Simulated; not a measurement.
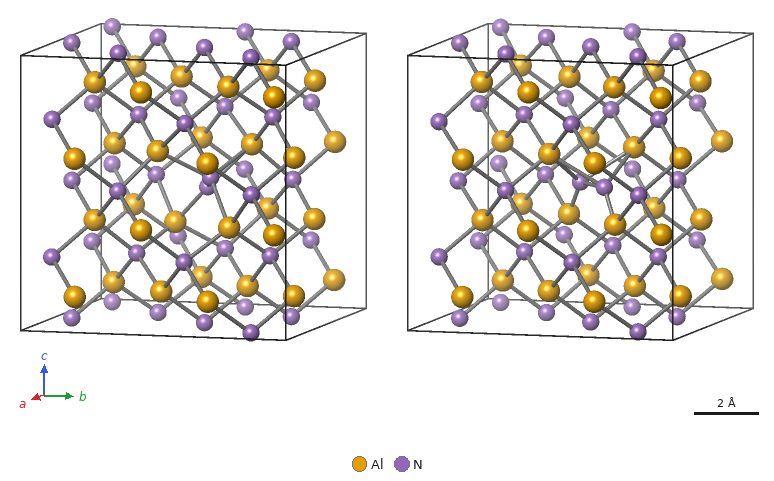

Two geometries of a defect cell of composition Al$_{32}$N$_{33}$ (cell charge +1), drawn at one scale. One is the start of a relaxation, the other its converged end. The picture is a ball-and-stick view of the cell of the calculation (origin shifted), seen slightly off an axis.

Level of theory: DFT, PBEsol, PAW, plane waves. Settings: plane-wave cutoff 420 eV; k-point mesh 1 × 1 × 1; mesh shifted by (0.25, 0.25, 0.25); no spin polarisation; atoms relaxed in a fixed cell; force threshold 0.03 eV/Å; at most 80 steps.

Q: Which one is relaxed?

A: The left one is the relaxed one. The largest move is that of an N atom, 0.50 Å along [−2 3 −1]. By element the largest moves are N 0.50 Å, Al 0.47 Å. The cell doesn't change. Near-neighbour distances that change, for instance: Al–N 2.064 → 2.695 Å, Al–N 1.353 → 1.966 Å, Al–N 1.337 → 1.790 Å, N–N 1.594 → 1.292 Å. Bond angles that change, for instance: Al–N–N 67.8° → 109.9°, N–Al–N 117.6° → 87.9°, Al–N–Al 97.5° → 119.9°. After 10 geometry steps the energy has fallen by 13.382 eV per cell of the calculation. The largest force component goes from 26 to 0.01 eV/Å. The run took 50 s on 7 threads of Arm Neoverse-V2, peak memory 1.2 GiB.

Limits of the set-up: the cell is charged, on a uniform background, and energies carry no finite-size correction.
